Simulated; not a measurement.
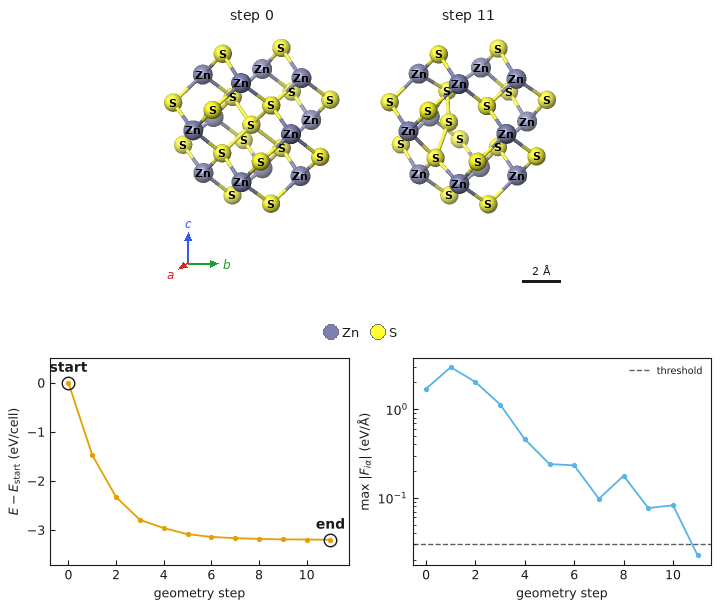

First and last geometry of a relaxation of a defect cell of composition Zn31S33 (cell charge −1), with the history of the run. A ball-and-stick model of the atoms within 5.0 Å of the atom that moves most (axes of the cell of the calculation (origin shifted)), seen slightly off an axis.

Method: DFT, PBEsol, PAW, plane waves. Settings: plane-wave cutoff 420 eV; k-point mesh 1 × 1 × 1; mesh shifted by (0.25, 0.25, 0.25); collinear spin; atoms relaxed in a fixed cell; force threshold 0.03 eV/Å; at most 80 steps.

What do the curves and the structures tell?

Answer. It converged. An S atom moves most: 1.00 Å roughly along −b. Largest moves by element: S 1.00 Å, Zn 0.18 Å. The lattice vectors keep their values. Some distances before and after: S–S 2.381 → 3.142 Å, S–S 2.298 → 2.843 Å, S–Zn 2.344 → 2.246 Å, S–Zn 2.347 → 2.278 Å. Near contacts open, among them: S–S (2.38 → 3.14 Å). Among the angles between lasting bonds that change: S–S–S 110.8° → 156.7°, Zn–S–S 108.1° → 84.3°, Zn–S–S 106.9° → 84.5°. Over 11 geometry steps the energy falls by 3.198 eV per cell of the calculation. The largest force component goes from 1.7 to 0.022 eV/Å. The program noted that the starting moments weren't kept.

Limits of the set-up: the cell is charged, on a uniform background, and energies carry no finite-size correction.

Run time: the PBEsol relaxation behind this (64 atoms in its input) took 22 s (wall time) on one NVIDIA GB300 GPU, with 8 threads of Arm Neoverse V2. The command was `dft run in.yaml --threads 8 --pin off --max-ram 118750MiB --runs-dir r --events-out ev --progress --plain --backend cuda --devices 0,`. The host was shared with other jobs. The program was a development build.
